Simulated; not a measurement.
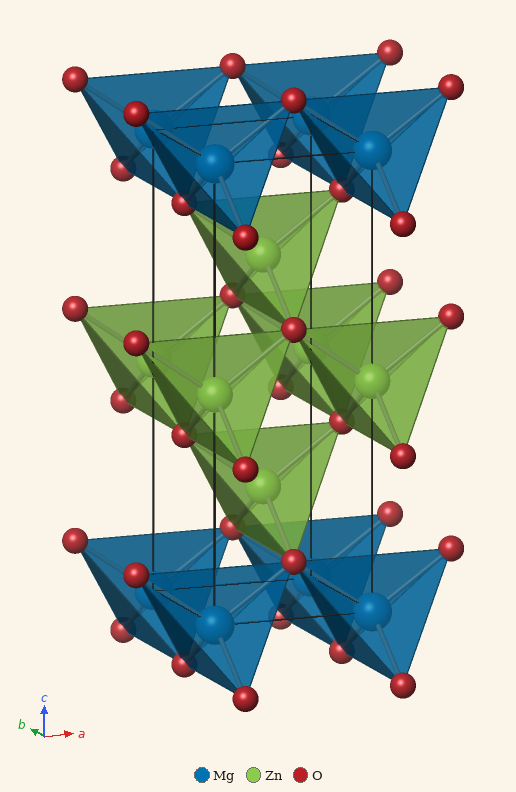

We look at a polyhedral model of the crystal slightly off an axis. One conventional unit cell is framed, with atoms on its boundary repeated. A few atoms beyond the faces are included.

MgZn3O4, space group P-4m2 (No. 115), a = 3.274 Å, b = 3.274 Å, c = 9.166 Å, α = 90.00°, β = 90.00°, γ = 90.00°. The cell started as a structure type filled with these elements by a generator (whether the compound takes this form wasn't checked). Earlier steps of the study may have refined or changed the cell and positions. The program was used for an electronic-structure calculation on it.

This one geometry was computed with an electronic-structure code (DFT, plane waves, PAW) at three levels of theory: r2SCAN, PBEsol and PBE.

Which level gives the highest pressure at this volume, and what does that say about its equilibrium volume?

Highest: PBE (0.0 GPa), which points to the largest equilibrium volume. Lowest, with the smallest volume: r2SCAN (-5.3 GPa) and PBEsol (-5.2 GPa). Levels within 0.5 GPa of each other can't be told apart.

How does the band gap change with the level of theory?

PBEsol: a gap of 1.08 eV, direct; PBE: a gap of 1.18 eV, direct; r2SCAN: a gap of 1.63 eV, direct.

Collect the results in a table.

| level | cutoff (eV) | k-mesh of the run's cell | gap (eV) | pressure (GPa) |
| --- | --- | --- | --- | --- |
| r2SCAN | 500 | 8×8×4 | 1.63 | -5.3 |
| PBEsol | 420 | 8×8×4 | 1.08 | -5.2 |
| PBE | 420 | 8×8×4 | 1.18 | 0.0 |

Gaps are taken on the k-mesh, the band path or extra points of each run.

Wall time of the runs with 8 atoms in the input: PBE single point, 1.7 min; PBEsol single point, 1.7 min; r2SCAN single point, 2.5 min. They ran on one thread of Intel Xeon 6975P-C (Granite Rapids). Launch command: `dft run input.yaml --threads 1 --pin off --max-ram 2560MiB --backend cpu --events-out ev --progress --plain --runs-dir out`. Each time covers all that its run computed. The hosts were shared, so the times are rough. The program was a development build.
